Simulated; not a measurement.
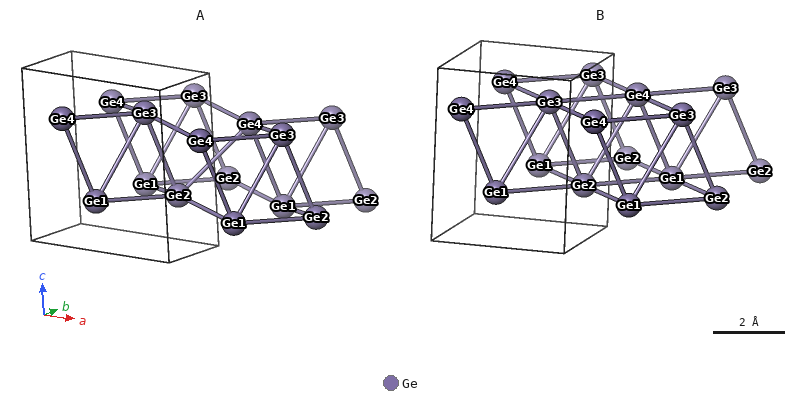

Two geometries of crystalline Ge (a generated structure, set up in C2/m), drawn at one scale. One is the start of a relaxation, the other its converged end. Style: ball-and-stick. Shown: the cell of the calculation, repeated 2 × 2 × 1 with one cell outlined, slightly off an axis.

Level of theory: DFT PBE, scalar-relativistic, plane waves, PAW. (plane-wave cutoff 420 eV; k-point mesh 12 × 12 × 10; occupations gaussian; smearing width 0.1 eV; no spin polarisation; cell and atoms relaxed; force threshold 0.01 eV/Å; at most 80 steps)

**Which of the two is the end point?**

Structure B is the relaxed one. The largest moves relative to the cell, 0.38 Å, are those of Ge2 and Ge4. Ge4 goes along [−2 −2 1]. The drawn cell changes as follows: a = b 4.048 → 3.922 Å (−3.1 %), c 5.110 → 5.053 Å (−1.1 %), α 98.7° → 90.0°, β 98.7° → 90.0°, γ 81.5° → 86.6°; the volume changes by −4.4 %. Near-neighbour distances that change, for instance: Ge2–Ge4 4.188 → 3.007 Å, Ge1–Ge2 3.479 → 2.853 Å, Ge1–Ge3 3.278 → 3.007 Å, Ge1–Ge2 (another image) 2.672 → 2.853 Å. Among the angles between lasting bonds that change: Ge2–Ge1–Ge2 159.8° → 180.0°, Ge2–Ge1–Ge4 104.2° → 115.8°, Ge1–Ge4–Ge3 75.8° → 64.2°. The space group (tolerance 0.01 Å) goes from C2/m (No. 12) to Pmma (No. 51). The energy falls by 0.102 eV per cell of the calculation in 9 accepted moves (11 points after the start). The largest force component goes from 0.13 to 0.00044 eV/Å. The pressure goes from 0.27 to 0.00 GPa. The SCF was repeated twice at an unchanged geometry on a basis and grid sized afresh for the cell, which shifted the energy by 0.3 meV per cell of the calculation at most. The run took 14 min on 1 thread of Arm Neoverse V1, on a shared host, peak memory 0.95 GiB.
